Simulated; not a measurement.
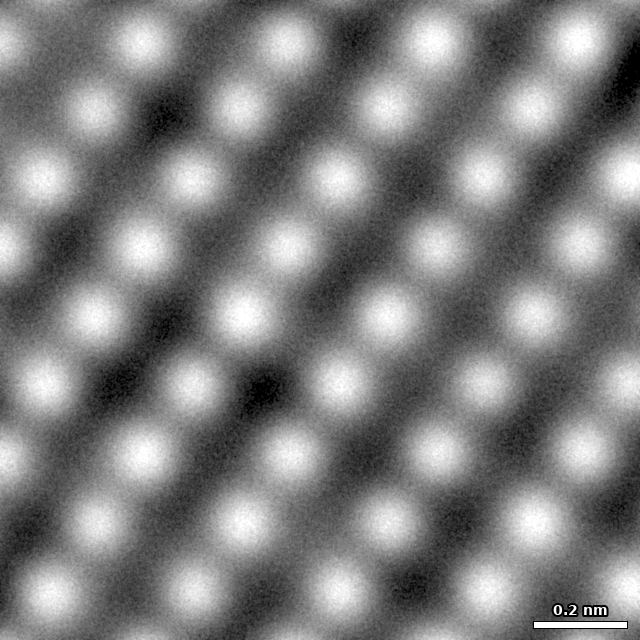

Integrated-DPC-like image of Sc (Im-3m, No. 229) along [110]. Simulated as the projected potential of neutral atoms (B = 0.8 Å²) blurred by a 0.92 Å probe, the thin-sample limit of integrated differential phase contrast. The display is stretched by a gamma of 0.65; percentages refer to the linear signal. Shot noise and the speckle of an amorphous layer were added. Atomic positions: the input geometry of a calculation; the starting structure was generated, so it need not be a known form of this composition.

**What can be read from this image?**

The columns repeat on a rectangular net of 1.84 × 2.61 Å (plane group p2mm). All columns are alike (Sc). The shortest distance between visible columns is 1.84 Å in projection. Along the beam the structure repeats every 5.21 Å (by the cell; the image doesn't show it).

Timing: the PBE single point behind this needed 0.73 s on 4 threads (processor not recorded). The program was a development build.
